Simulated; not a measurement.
Molecular dynamics of MgS (part 1 of 3)

The run: molecular dynamics of MgS (P6₃/mmc, 16 atoms in the cell). Method and program: DFT, PBEsol, plane waves, PAW, no spin polarisation.

The structure was built on a prototype by a generator. The geometry comes from this level: r2SCAN. It belongs to a series of runs on one base structure; here: NVT, Nosé–Hoover thermostat at 600 K.

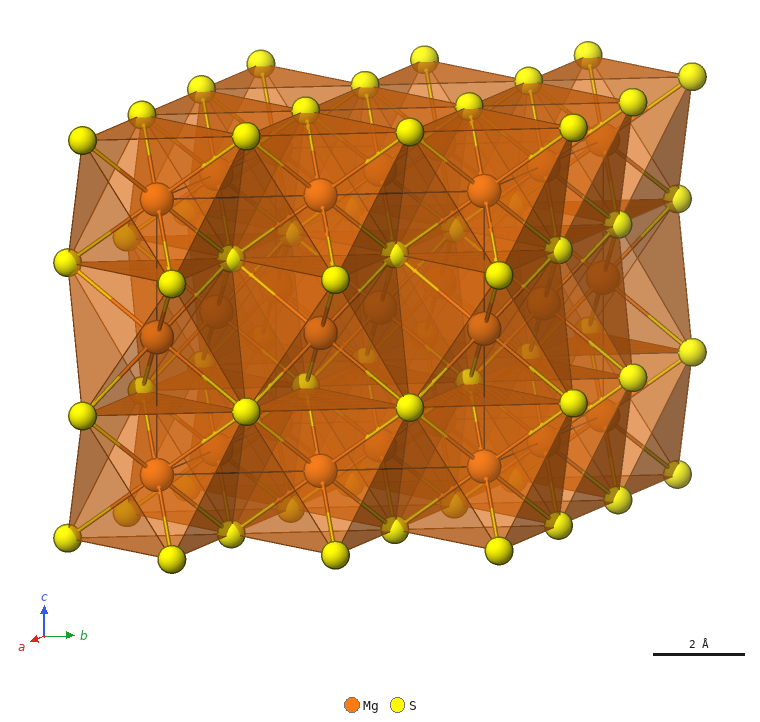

The starting structure (polyhedral view of the cell of the calculation, seen slightly off an axis; polyhedra are completed across the faces of the cell). An atom can appear more than once, as a periodic image.

## Input
```yaml
crystal:
  lattice:
    - [7.2908696108, 1.0e-10, 0.0]
    - [-3.6454348054, 6.3140782986, 0.0]
    - [0.0, 0.0, 6.1473560943]
  atoms:
    - { symbol: Mg, position: [0.0, 0.0, 0.0] }
    - { symbol: Mg, position: [0.0, 0.0, 0.5] }
    - { symbol: S, position: [0.1666666667, 0.3333333333, 0.25] }
    - { symbol: S, position: [0.3333333333, 0.1666666667, 0.75] }
    - { symbol: Mg, position: [0.0, 0.5, 0.0] }
    - { symbol: Mg, position: [0.0, 0.5, 0.5] }
    - { symbol: S, position: [0.1666666667, 0.8333333333, 0.25] }
    - { symbol: S, position: [0.3333333333, 0.6666666667, 0.75] }
    - { symbol: Mg, position: [0.5, 0.0, 0.0] }
    - { symbol: Mg, position: [0.5, 0.0, 0.5] }
    - { symbol: S, position: [0.6666666667, 0.3333333333, 0.25] }
    - { symbol: S, position: [0.8333333333, 0.1666666667, 0.75] }
    - { symbol: Mg, position: [0.5, 0.5, 0.0] }
    - { symbol: Mg, position: [0.5, 0.5, 0.5] }
    - { symbol: S, position: [0.6666666667, 0.8333333333, 0.25] }
    - { symbol: S, position: [0.8333333333, 0.6666666667, 0.75] }
kpoints:
  mp_grid: { grid: [3, 3, 3] }
hamiltonian:
  xc: pbesol
scf:
  occupations: { method: fermi_dirac, width: 0.052 }
md:
  ensemble: nvt_nose_hoover
  temperature: 600
  timestep: 2.0
  n_steps: 20
  initial_velocities: maxwell_boltzmann
  seed: 9916
```

Run on 4 threads of Arm Neoverse V1, 112 GiB of memory available, shared host.

Launched with:
```bash
dft run input.yaml --threads 4 --pin off --max-ram 3686MiB --backend cpu --events-out ev --progress --plain --runs-dir out
```

## The program's output
```
Warning: md: disabling space-group detection — thermal motion breaks the input geometry's symmetry, so no spatial operation reduces the k-mesh or symmetrises the density; time reversal is kept, so that k and −k are solved as one point where they differ and the mesh holds both, and exact exchange and, on two spinor components, a DFT+U term hold to it where the run has them: on two components no moment then forms, and a state that bears one, which a typed moment (crystal.atoms[].spin; refused beside efield: under a hybrid functional) reaches, can lie lower, under hf by electronvolts; crystal.symmetry.detect: false (a key that needs symmetry detection or time reversal refuses this as the deck is read) with time_reversal: false beside it drops time reversal too
Engine: dft, aarch64-unknown-linux-gnu
Pseudopotentials: kind: paw
Pseudopotential: Mg, paw, valence charge 10, recommended cutoff 420 eV (normal), Mg.paw
Pseudopotential: S, paw, valence charge 6, recommended cutoff 420 eV (normal), S.paw
Functional definition: PBEsol
  exchange = pbesol_x
  correlation = pbesol_c
Crystal: 16 atoms, lattice volume = 282.994 Å³
Basis set: ecut = 420 eV, 5517 PW (Γ), exchange–correlation on 100×100×90 points (8 copies of the dense FFT grid, shifted against one another)
Bands: 80, of which v1, the nominal top of the filled ones, is band 64 counted from 1 (63 counted from 0)
Symmetry: 1 space group operations
k-points: 14 of 27 (time reversal used)
Non-local potential: Mg, projectors of the file, l = 0: 3, l = 1: 2, l = 2: 1
Non-local potential: S, projectors of the file, l = 0: 2, l = 1: 2, l = 2: 2
PAW form: soft (Blöchl's): semilocal exchange-correlation on the pseudo side does not see the compensation charge
PAW frozen core: Mg, regenerated for the run's functional, and the local potential with it (the file was generated under x = pbe(κ = 0.804, μ = 0.2195149727645171), c = pbe(β = 0.06672455060314922))
PAW frozen core: S, regenerated for the run's functional, and the local potential with it (the file was generated under x = pbe(κ = 0.804, μ = 0.2195149727645171), c = pbe(β = 0.06672455060314922))
PAW one-centre angular grid: Mg, 110 points (default); XC on 64 Gauss nodes
PAW one-centre angular grid: S, 110 points (default); XC on 64 Gauss nodes
Initial density: superposition of atomic densities (neutral atoms: chi_scale 0, normalization atom), corrected by the library's trained network
Initial wavefunctions: pseudopotential atomic-orbital guess
Functional: x = pbesol(κ = 0.804, μ = 0.12345679012345678), c = pbesol(β = 0.046)
SCF iter   1: F=—  HF=-22398.883936 eV  |F-HF|=—  |Δ(HF+E_count)|=         —  Δρ=4.07e-3  dr2=6.68e-2  ethr=1.77e-3  ⟨swp⟩=9.0  Hψ=5432  notcnv=0  defer=7
preconditioner: auto → Resta (q_TF=auto, 2.390 Å⁻¹)  ε∞=4.1  [insulator: Δε(μ)=3.260 eV  Ē_g=10.065 eV  σ=0.052 eV  W_gap=1.00  n_scr=70 (ndim 8)  ℏωp=17.7 eV  f_vac=0.000  D(μ)=0.00/eV (n_scr^D=0)  ε∞_Penn≈4.1]
SCF iter   2: F=—  HF=-22398.864551 eV  |F-HF|=—  |Δ(HF+E_count)|=   1.94e-2  Δρ=1.80e-3  dr2=1.27e-2  ethr=5.22e-5  ⟨swp⟩=2.6  Hψ=1716  notcnv=0  defer=16
SCF iter   3: F=—  HF=-22398.861633 eV  |F-HF|=—  |Δ(HF+E_count)|=   2.92e-3  Δρ=3.68e-4  dr2=2.55e-4  ethr=9.88e-6  ⟨swp⟩=2.0  Hψ=1444  notcnv=0  defer=16
SCF iter   4: F=—  HF=-22398.861712 eV  |F-HF|=—  |Δ(HF+E_count)|=   7.93e-5  Δρ=4.46e-5  dr2=7.26e-6  ethr=1.99e-7  ⟨swp⟩=2.6  Hψ=1437  notcnv=0  defer=16
SCF iter   5: F=—  HF=-22398.861683 eV  |F-HF|=—  |Δ(HF+E_count)|=   2.87e-5  Δρ=1.27e-5  dr2=4.56e-7  ethr=5.67e-9  ⟨swp⟩=2.0  Hψ=1459  notcnv=0  defer=16
SCF iter   6: F=—  HF=-22398.861683 eV  |F-HF|=—  |Δ(HF+E_count)|=   2.40e-7  Δρ=3.09e-6  dr2=3.89e-8  ethr=3.56e-10  ⟨swp⟩=3.0  Hψ=2170  notcnv=0  defer=16
SCF iter   7: F=-22398.861683 eV  HF=-22398.861683 eV  |F-HF|=1.13e-10  |Δ(HF+E_count)|=   5.65e-9  Δρ=6.10e-7  dr2=1.30e-9  ethr=1.25e-11  ⟨swp⟩=4.0  Hψ=3407  notcnv=0
SCF 1 converged in 7 iterations: F = -22398.861683 eV  dr2 = 1.30e-9
  greatest PAW one-centre occupation: 1.000 electrons in one spin orbital (limit 2), on the Mg atom at site 0 (counted from 0), in its partial waves of l = 0
md step     0: t =     0.00 fs  T =   600.0 K  F+E_penalty+E_count = -22398.86168345 eV  E_kin = 1.163340 eV  conserved = -22397.69834346 eV  (7 SCF iters)
Initial density: handed on by an earlier stage of this run
Initial wavefunctions: those handed on with the density
iter 1 solved again at ethr=4.17e-6 eV; its pass at ethr=3.10e-3 eV (dr2=5.33e-3 eV) is discarded
SCF iter   1: F=—  HF=-22398.854291 eV  |F-HF|=—  |Δ(HF+E_count)|=         —  Δρ=1.40e-3  dr2=5.68e-3  ethr=4.17e-6  ⟨swp⟩=3.4  Hψ=5777  notcnv=0  defer=1
preconditioner: auto → Resta (q_TF=auto, 2.390 Å⁻¹)  ε∞=4.1  [insulator: Δε(μ)=3.316 eV  Ē_g=10.102 eV  σ=0.052 eV  W_gap=1.00  n_scr=70 (ndim 8)  ℏωp=17.7 eV  f_vac=0.000  D(μ)=0.00/eV (n_scr^D=0)  ε∞_Penn≈4.1]
SCF iter   2: F=—  HF=-22398.852990 eV  |F-HF|=—  |Δ(HF+E_count)|=   1.30e-3  Δρ=7.42e-4  dr2=1.45e-3  ethr=4.17e-6  ⟨swp⟩=2.1  Hψ=1817  notcnv=0  defer=1
SCF iter   3: F=—  HF=-22398.852630 eV  |F-HF|=—  |Δ(HF+E_count)|=   3.60e-4  Δρ=7.94e-5  dr2=1.68e-5  ethr=1.13e-6  ⟨swp⟩=2.0  Hψ=1880  notcnv=0
SCF iter   4: F=—  HF=-22398.852664 eV  |F-HF|=—  |Δ(HF+E_count)|=   3.43e-5  Δρ=1.61e-5  dr2=7.37e-7  ethr=1.31e-8  ⟨swp⟩=2.4  Hψ=1878  notcnv=0
SCF iter   5: F=—  HF=-22398.852582 eV  |F-HF|=—  |Δ(HF+E_count)|=   8.18e-5  Δρ=3.39e-6  dr2=6.37e-8  ethr=5.76e-10  ⟨swp⟩=2.0  Hψ=1456  notcnv=0
SCF iter   6: F=-22398.852582 eV  HF=-22398.852582 eV  |F-HF|=1.28e-9  |Δ(HF+E_count)|=   5.94e-9  Δρ=9.12e-7  dr2=3.93e-9  ethr=1.25e-11  ⟨swp⟩=4.0  Hψ=3416  notcnv=0
SCF 2 converged in 6 iterations: F = -22398.852582 eV  dr2 = 3.93e-9
  greatest PAW one-centre occupation: 1.000 electrons in one spin orbital (limit 2), on the Mg atom at site 13 (counted from 0), in its partial waves of l = 0
md step     1: t =     2.00 fs  T =   595.3 K  F+E_penalty+E_count = -22398.85258226 eV  E_kin = 1.154260 eV  conserved = -22397.69832365 eV  (6 SCF iters)
[... from here on the SCF iterations and repeated set-up lines of each step are left out, up to the last step ...]
SCF 3 converged in 6 iterations: F = -22398.825594 eV  dr2 = 4.06e-9
md step     2: t =     4.00 fs  T =   581.4 K  F+E_penalty+E_count = -22398.82559374 eV  E_kin = 1.127334 eV  conserved = -22397.69827005 eV  (6 SCF iters)
SCF 4 converged in 6 iterations: F = -22398.781633 eV  dr2 = 4.05e-9
md step     3: t =     6.00 fs  T =   558.8 K  F+E_penalty+E_count = -22398.78163262 eV  E_kin = 1.083500 eV  conserved = -22397.69818164 eV  (6 SCF iters)
SCF 5 converged in 6 iterations: F = -22398.722211 eV  dr2 = 3.95e-9
md step     4: t =     8.00 fs  T =   528.3 K  F+E_penalty+E_count = -22398.72221071 eV  E_kin = 1.024298 eV  conserved = -22397.69805716 eV  (6 SCF iters)
SCF 6 converged in 4 iterations: F = -22398.649443 eV  dr2 = 7.02e-10
md step     5: t =    10.00 fs  T =   490.9 K  F+E_penalty+E_count = -22398.64944317 eV  E_kin = 0.951876 eV  conserved = -22397.69789633 eV  (4 SCF iters)
SCF 7 converged in 3 iterations: F = -22398.566040 eV  dr2 = 2.02e-9
md step     6: t =    12.00 fs  T =   448.2 K  F+E_penalty+E_count = -22398.56603978 eV  E_kin = 0.868972 eV  conserved = -22397.69770038 eV  (3 SCF iters)
SCF 8 converged in 2 iterations: F = -22398.475265 eV  dr2 = 9.33e-9
md step     7: t =    14.00 fs  T =   401.7 K  F+E_penalty+E_count = -22398.47526528 eV  E_kin = 0.778865 eV  conserved = -22397.69747376 eV  (2 SCF iters)
SCF 9 converged in 3 iterations: F = -22398.380851 eV  dr2 = 3.39e-9
md step     8: t =    16.00 fs  T =   353.4 K  F+E_penalty+E_count = -22398.38085126 eV  E_kin = 0.685286 eV  conserved = -22397.69722537 eV  (3 SCF iters)
SCF 10 converged in 2 iterations: F = -22398.286844 eV  dr2 = 1.35e-8
md step     9: t =    18.00 fs  T =   305.5 K  F+E_penalty+E_count = -22398.28684431 eV  E_kin = 0.592257 eV  conserved = -22397.69696925 eV  (2 SCF iters)
SCF 11 converged in 6 iterations: F = -22398.197384 eV  dr2 = 1.09e-9
md step    10: t =    20.00 fs  T =   259.9 K  F+E_penalty+E_count = -22398.19738419 eV  E_kin = 0.503880 eV  conserved = -22397.69672289 eV  (6 SCF iters)
SCF 12 converged in 3 iterations: F = -22398.116420 eV  dr2 = 3.45e-9
md step    11: t =    22.00 fs  T =   218.7 K  F+E_penalty+E_count = -22398.11641981 eV  E_kin = 0.424052 eV  conserved = -22397.69650646 eV  (3 SCF iters)
SCF 13 converged in 3 iterations: F = -22398.047392 eV  dr2 = 1.37e-9
md step    12: t =    24.00 fs  T =   183.7 K  F+E_penalty+E_count = -22398.04739156 eV  E_kin = 0.356165 eV  conserved = -22397.69634106 eV  (3 SCF iters)
SCF 14 converged in 3 iterations: F = -22397.992925 eV  dr2 = 3.90e-9
md step    13: t =    26.00 fs  T =   156.2 K  F+E_penalty+E_count = -22397.99292478 eV  E_kin = 0.302807 eV  conserved = -22397.69624268 eV  (3 SCF iters)
SCF 15 converged in 2 iterations: F = -22397.954589 eV  dr2 = 1.35e-8
md step    14: t =    28.00 fs  T =   137.0 K  F+E_penalty+E_count = -22397.95458882 eV  E_kin = 0.265539 eV  conserved = -22397.69621928 eV  (2 SCF iters)
SCF 16 converged in 3 iterations: F = -22397.932771 eV  dr2 = 1.39e-9
md step    15: t =    30.00 fs  T =   126.2 K  F+E_penalty+E_count = -22397.93277102 eV  E_kin = 0.244772 eV  conserved = -22397.69626984 eV  (3 SCF iters)
SCF 17 converged in 3 iterations: F = -22397.926693 eV  dr2 = 8.87e-10
md step    16: t =    32.00 fs  T =   123.7 K  F+E_penalty+E_count = -22397.92669302 eV  E_kin = 0.239785 eV  conserved = -22397.69638394 eV  (3 SCF iters)
SCF 18 converged in 2 iterations: F = -22397.934566 eV  dr2 = 3.69e-9
md step    17: t =    34.00 fs  T =   128.4 K  F+E_penalty+E_count = -22397.93456586 eV  E_kin = 0.248878 eV  conserved = -22397.69654399 eV  (2 SCF iters)
SCF 19 converged in 3 iterations: F = -22397.953852 eV  dr2 = 1.90e-9
md step    18: t =    36.00 fs  T =   139.1 K  F+E_penalty+E_count = -22397.95385191 eV  E_kin = 0.269615 eV  conserved = -22397.69672907 eV  (3 SCF iters)
SCF 20 converged in 2 iterations: F = -22397.981581 eV  dr2 = 3.21e-9
md step    19: t =    38.00 fs  T =   154.3 K  F+E_penalty+E_count = -22397.98158143 eV  E_kin = 0.299136 eV  conserved = -22397.69691853 eV  (2 SCF iters)
iter 1 solved again at ethr=1.53e-6 eV; its pass at ethr=3.10e-3 eV (dr2=1.95e-3 eV) is discarded
SCF iter   1: F=—  HF=-22398.015383 eV  |F-HF|=—  |Δ(HF+E_count)|=         —  Δρ=7.56e-4  dr2=2.09e-3  ethr=1.53e-6  ⟨swp⟩=2.6  Hψ=5661  notcnv=0
preconditioner: auto → Resta (q_TF=auto, 2.390 Å⁻¹)  ε∞=4.1  [insulator: Δε(μ)=3.181 eV  Ē_g=10.070 eV  σ=0.052 eV  W_gap=1.00  n_scr=70 (ndim 8)  ℏωp=17.7 eV  f_vac=0.000  D(μ)=0.00/eV (n_scr^D=0)  ε∞_Penn≈4.1]
SCF iter   2: F=—  HF=-22398.014907 eV  |F-HF|=—  |Δ(HF+E_count)|=   4.75e-4  Δρ=3.89e-4  dr2=4.62e-4  ethr=1.53e-6  ⟨swp⟩=2.1  Hψ=1392  notcnv=0
SCF iter   3: F=—  HF=-22398.014796 eV  |F-HF|=—  |Δ(HF+E_count)|=   1.12e-4  Δρ=5.81e-5  dr2=1.09e-5  ethr=3.61e-7  ⟨swp⟩=2.0  Hψ=1609  notcnv=0
SCF iter   4: F=—  HF=-22398.014668 eV  |F-HF|=—  |Δ(HF+E_count)|=   1.27e-4  Δρ=1.18e-5  dr2=5.48e-7  ethr=8.52e-9  ⟨swp⟩=2.4  Hψ=1854  notcnv=0
SCF iter   5: F=—  HF=-22398.014668 eV  |F-HF|=—  |Δ(HF+E_count)|=   6.00e-8  Δρ=2.90e-6  dr2=4.75e-8  ethr=4.28e-10  ⟨swp⟩=2.1  Hψ=1530  notcnv=0
SCF iter   6: F=-22398.014668 eV  HF=-22398.014668 eV  |F-HF|=5.93e-10  |Δ(HF+E_count)|=   1.03e-8  Δρ=9.09e-7  dr2=2.15e-9  ethr=1.25e-11  ⟨swp⟩=4.0  Hψ=3458  notcnv=0
SCF 21 converged in 6 iterations: F = -22398.014668 eV  dr2 = 2.15e-9
md step    20: t =    40.00 fs  T =   172.5 K  F+E_penalty+E_count = -22398.01466826 eV  E_kin = 0.334454 eV  conserved = -22397.69709450 eV  (6 SCF iters)
```

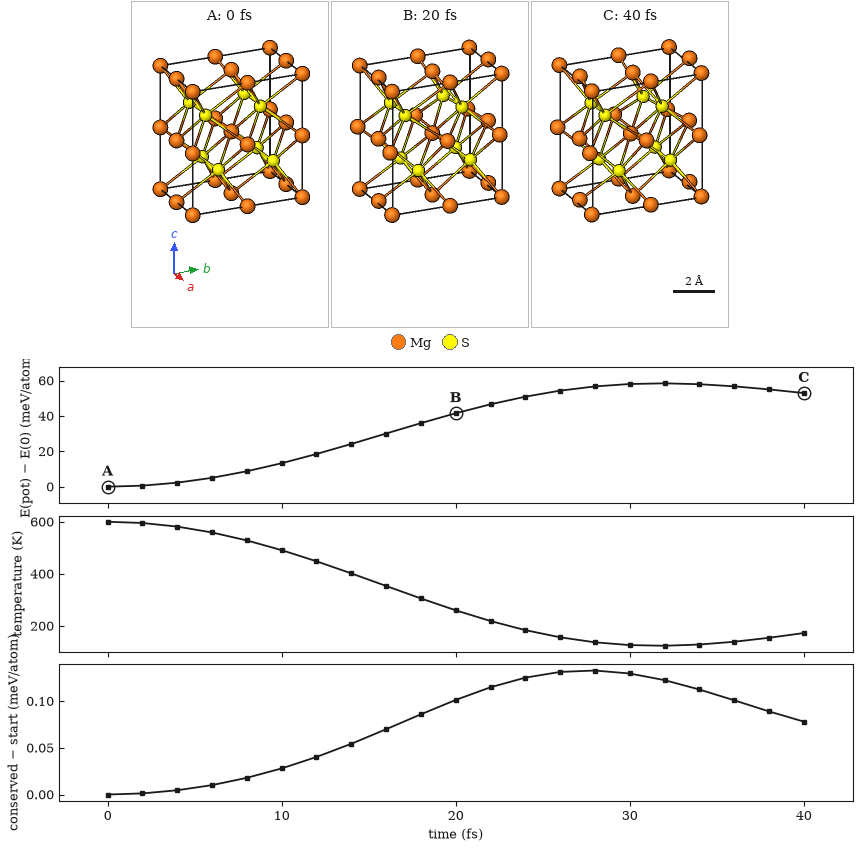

Frames of the molecular dynamics (ball-and-stick, simulation cell, seen slightly off an axis) above the curves, on which the letters mark them. The trajectory kept here has 21 frames over 40 fs. The temperature starts at 600 K, ranges from 124 to 600 K and averages 164 K over the second half. The potential energy ends 52.9 meV/atom above its first value. The conserved quantity stays within 0.13 meV/atom. With the common drift removed, the root-mean-square displacement is 0.17 Å, and Mg5 has moved furthest (0.32 Å).

```
SCF converged after 6 iterations
Free energy (F): -22398.014668 eV
Harris-Foulkes:  -22398.014668 eV  (|F-HF|=5.93e-10)
Internal energy: -22398.014668 eV  (E = F + TS)
E sigma→0 (E₀):  -22398.014668 eV
Fermi energy:    7.997399 eV
--- Per-component energies (eV) ---
  E_band       = -2654.125469
  E_kinetic    = 1480.916141
  E_local      = -13512.924459  (includes V_loc(G=0)·N_el)
  E_nonlocal   = 994.485552
  E_hartree    = 4826.260217
  E_xc         = -1011.211933
  E_vxc        = -1013.548208  (∫ρ·V_xc dr)
  E_paw        = -6924.316720  (= ΣΔE_a)
  E_vpaw       = -255.574391  (= ΣTr[D̂ρ^β])
  E_aug_tail   = -0.000006  (compensation charges beyond the density's cutoff)
  E_ewald      = -8252.189954
  E_core_change = 0.966493  (= ΣΔE_core)
  E_smearing   = -0.000000  (= −TS)
  E_closure    = -0.000000  (closes the sum)
  Σ components = -22398.014668   (vs F -22398.014668, Δ=0.00e0)
```

Timing: the PBEsol dynamics run behind this (16 atoms in its input) took 2 min on 4 threads of Arm Neoverse V1. The machine was shared, so the time is rough. The program was a development build.
